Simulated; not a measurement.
Ir (Pm-3m, No. 221): coordinates from a relaxation with DFT r2SCAN, scalar-relativistic, plane waves, PAW; the starting structure was generated, so it need not be a known form of this composition.

```cif
data_structure
_symmetry_space_group_name_H-M 'Pm-3m'
_symmetry_Int_Tables_number 221
_cell_length_a 2.5515
_cell_length_b 2.5515
_cell_length_c 2.5515
_cell_angle_alpha 90.000
_cell_angle_beta 90.000
_cell_angle_gamma 90.000
_cell_volume 16.61
loop_
_atom_site_label
_atom_site_type_symbol
_atom_site_symmetry_multiplicity
_atom_site_Wyckoff_symbol
_atom_site_fract_x
_atom_site_fract_y
_atom_site_fract_z
_atom_site_occupancy
Ir1 Ir 1 a 0.00000 0.00000 0.00000 1
```

Question: What will a Z-contrast image along [221] show? Simulated incoherent Z contrast: every atom adds Z^1.8 spread by a probe of 0.59 Å full width; channelling and multiple scattering are left out. Shot noise and a slight drift were added.

Answer: The columns repeat on a centred rectangular net of 1.20 × 3.61 Å (plane group c2mm). All columns are alike (Ir). The shortest distance between visible columns is 1.20 Å in projection. Along the beam the structure repeats every 7.65 Å (by the cell; the image doesn't show it).

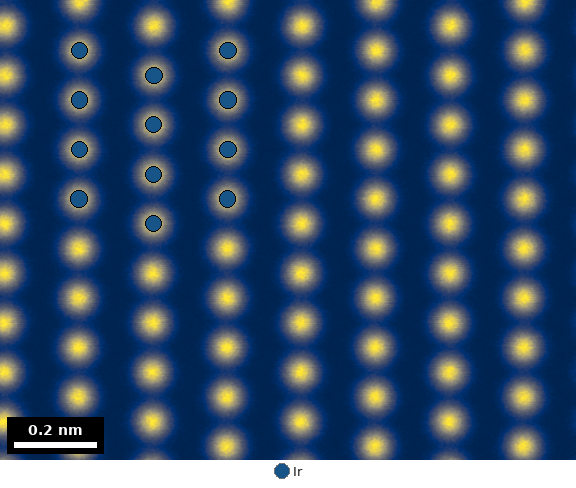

The simulated image, with the columns of the model marked in one corner.

Time and hardware: the r2SCAN cell relaxation behind this took 40 s (wall time) on one thread (processor not recorded). The program was a development build.
